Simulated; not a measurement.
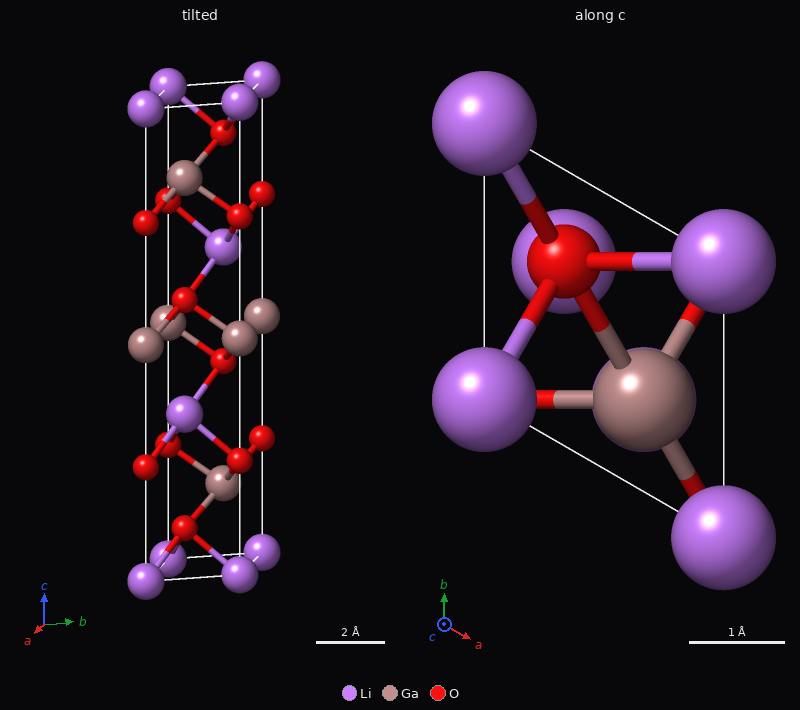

Ball-and-stick model, viewed slightly off an axis and along the c axis. One conventional unit cell is framed, with atoms on its boundary repeated.

LiGaO2, α-NaFeO₂ type, space group R-3m (No. 166), a = 2.908 Å, b = 2.908 Å, c = 14.407 Å, α = 90.00°, β = 90.00°, γ = 120.00°. The structure was taken from a structure type filled with these elements by a generator (whether the compound takes this form wasn't checked). Earlier steps of the study may have refined or changed the cell and positions. It went into a calculation with the program.

This one geometry was computed with an electronic-structure code (DFT, plane waves, PAW) at six levels of theory: HSE06, dielectric-dependent PBE0 (fraction 1/eps_inf of PBE), LDA, PBE0, PBE with spin-orbit coupling and PBE. It was relaxed beforehand with r2SCAN.

**Which level gives the highest pressure at this volume, and what does that say about its equilibrium volume?**

Highest: PBE with spin-orbit coupling (7.5 GPa) and PBE (7.5 GPa), which points to the largest equilibrium volume. Lowest, with the smallest volume: LDA (-5.0 GPa). Levels within 0.5 GPa of each other can't be told apart.

**How does the band gap change with the level of theory?**

LDA: a gap of 4.09 eV, indirect; PBE with spin-orbit coupling: a gap of 4.16 eV, indirect; PBE: a gap of 4.16 eV, indirect; HSE06: a gap of 5.93 eV, indirect; PBE0: a gap of 6.66 eV, indirect; dielectric-dependent PBE0 (fraction 1/eps_inf of PBE): a gap of 6.87 eV, indirect.

**Collect the results in a table.**

| level | cutoff (eV) | k-mesh of the run's cell | gap (eV) | pressure (GPa) |
| --- | --- | --- | --- | --- |
| HSE06 | 420 | 8×8×8 | 5.93 | -0.5 |
| dielectric-dependent PBE0 (fraction 1/eps_inf of PBE) | 420 | 8×8×8 | 6.87 | -1.1 |
| LDA | 420 | 10×10×10 | 4.09 | -5.0 |
| PBE0 | 420 | 8×8×8 | 6.66 | -0.5 |
| PBE with spin-orbit coupling | 420 | 10×10×10 | 4.16 | 7.5 |
| PBE | 420 | 10×10×10 | 4.16 | 7.5 |

Gaps are taken on the k-mesh, the band path or extra points of each run.

Time and hardware: 6 timed runs behind this (inputs of 4 atoms) needed 4.9 s to 8.4 min of wall time each (median 4 min), on 2 threads of Arm Neoverse N1. For example: LDA single point, 4.9 s; PBE band structure, 5.5 s; PBE0 single point, 7.5 min; HSE06 single point, 7.5 min. Launch command: `dft run input.yaml --threads 2 --pin off --max-ram 2211MiB --backend cpu --events-out ev --progress --plain --runs-dir out`. The times give a sense of scale, and aren't a controlled comparison. The hosts were shared with other jobs. The program was a development build.
